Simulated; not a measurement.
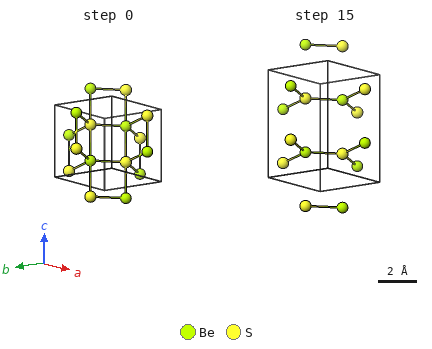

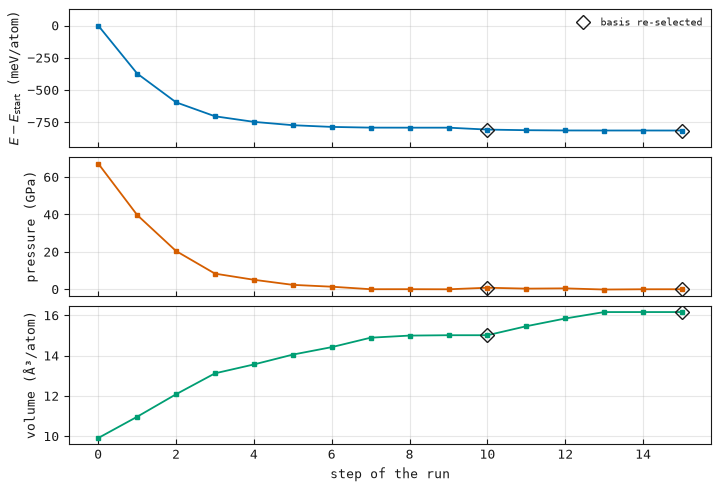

First and last geometry of a relaxation of solid BeS (built on the h-MgO (five-fold) type), with the history of the run. The picture is a ball-and-stick view of the cell of the calculation, seen from a free direction.

Method: DFT, PBEsol, plane waves, PAW. Set-up: plane-wave cutoff 420 eV; k-point mesh 9 × 9 × 6; occupations fermi dirac; smearing width 0.03 eV; no spin polarisation; cell and atoms relaxed; force threshold 0.01 eV/Å; at most 120 steps.

Q: Read the history and describe the run.

A: It converged. The energy falls by 813 meV per atom in 13 accepted moves (15 points after the start). All forces vanish by symmetry, so only the cell relaxes. The pressure goes from 67.22 to 0.02 GPa. The SCF was repeated twice at an unchanged geometry on a basis and grid sized afresh for the cell, which shifted the energy by 14.9 meV per atom at most. No atom moves by more than 0.005 Å relative to the cell. The drawn cell changes as follows: a = b 3.321 → 3.472 Å (+4.6 %), c 4.151 → 6.194 Å (+49.2 %); the volume changes by +63.1 %. Some distances before and after: Be–S 2.076 → 3.097 Å, S–S 2.826 → 3.689 Å, Be–S 1.917 → 2.005 Å. Near contacts open, among them: Be–S (2.08 → 3.10 Å). The space group stays P6_3/mmc (No. 194). Cost: 13 s on 2 threads of Arm Neoverse V2, with other jobs on the host, peak memory 0.34 GiB.
